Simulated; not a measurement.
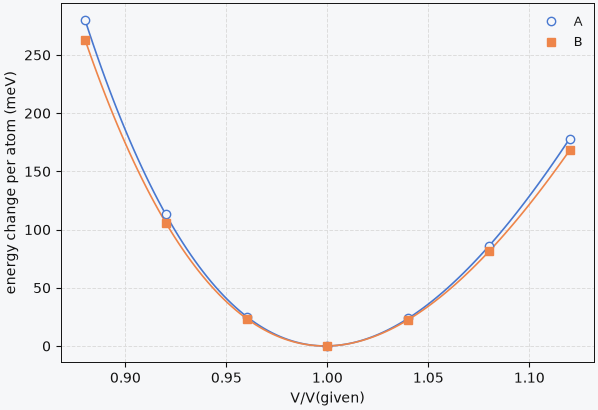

The figure shows the energy change per atom against V/V(given), with one curve for each functional, for Ir (space group Im-3m). The labels are replaced by letters. In alphabetical order the cases are: PBE; r2SCAN.

Method: plane-wave DFT, scalar-relativistic PAW made under PBE with cores redone for the functional, no dispersion; the given relaxed cell is scaled uniformly, energy at zero smearing counts from the unscaled cell, pressure at the given Fermi-Dirac smearing is positive in compression. All runs: no spin polarisation.

```
       setting     value
smearing width    0.1 eV
        k mesh  16×16×16
```

### Which letter stands for which functional?

A: r2SCAN; B: PBE.

Time and hardware: 14 timed runs behind this needed 2.2 to 10 s of wall time each (median 4.6 s), on one thread of Intel Xeon Platinum 8259CL (Skylake/Cascade Lake). The hosts were shared, and the program was a development build.
